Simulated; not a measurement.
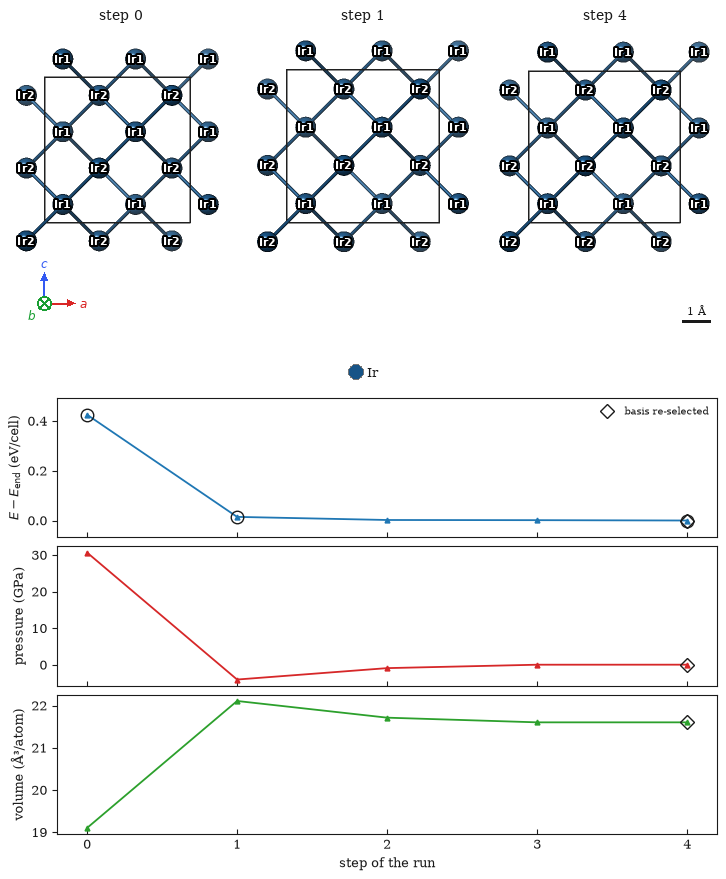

Frames of a relaxation of crystalline Ir (a generated structure, set up in Fd-3m), marked on the history of the run. Style: ball-and-stick. Shown: the conventional cell (4 times the calculation's cell), along the b axis. Lengths and directions refer to the drawn axes.

Phase: diamond.

The calculation used DFT, PBE, plane waves (420 eV) with PAW, scalar-relativistic.

The input:
```yaml
crystal:
  lattice:
    - [0.0, 2.6731374252, 2.6731374252]
    - [2.6731374252, 0.0, 2.6731374252]
    - [2.6731374252, 2.6731374252, 0.0]
  atoms:
    - { symbol: Ir, position: [0.125, 0.125, 0.125] }
    - { symbol: Ir, position: [0.875, 0.875, 0.875] }
hamiltonian:
  xc: pbe
  pseudopotentials:
    kind: paw
    paw:
      Ir: "pseudopotentials/Ir.paw"
basis:
  ecutwfc: 420
  fft_grid_basis: typed
kpoints:
  mp_grid: { grid: [10, 10, 10], shift: [0, 0, 0] }
magnetization:
  spin_polarized: false
scf:
  occupations: { method: fermi_dirac, width: 0.1 }
relax:
  max_steps: 60
  f_tol: 0.01
  cell: {}
```

Launched with:
```bash
dft run input.yaml --threads 1 --pin off --max-ram 3584MiB --backend cpu --events-out ev --progress --plain --runs-dir out
```

**Describe the path.**

Over 3 accepted moves (4 points after the start) the energy falls by 0.425 eV per cell of the calculation. All forces vanish by symmetry, so only the cell relaxes. The pressure goes from 30.68 to 0.05 GPa. At 1 point the geometry stayed and the basis and grid were re-selected for the new cell (energy shift of 1.4 meV per cell of the calculation at most each time). The atoms keep their places relative to the cell (all moves are under 0.005 Å). The volume changes by +13.1 %, with a = b = c 5.346 → 5.570 Å (+4.2 %). Among the contacts that change: Ir1–Ir2 2.315 → 2.412 Å. The space group stays Fd-3m (No. 227). Energy changes below include the shifts from bases selected anew. From step 0 to 1: volume +15.7 %, energy −0.411 eV per cell of the calculation. From step 1 to 4: volume −2.3 %, energy −14.6 meV per cell of the calculation.

```
step  E − E(0), meV/atom  pressure, GPa  volume, Å³/atom                      note
   0                0.00          30.68           19.101                          
   1             -205.34          -4.01           22.109                          
   2             -211.59          -0.89           21.714                          
   3             -211.92           0.04           21.603                          
   4             -212.62           0.05           21.603  same geometry, new basis
```

Run time: the PBE relaxation behind this (2 atoms in its input) took 13 s of wall time on one thread of Intel Xeon Platinum 8259CL (Skylake/Cascade Lake). The host was shared, and the program was a development build.
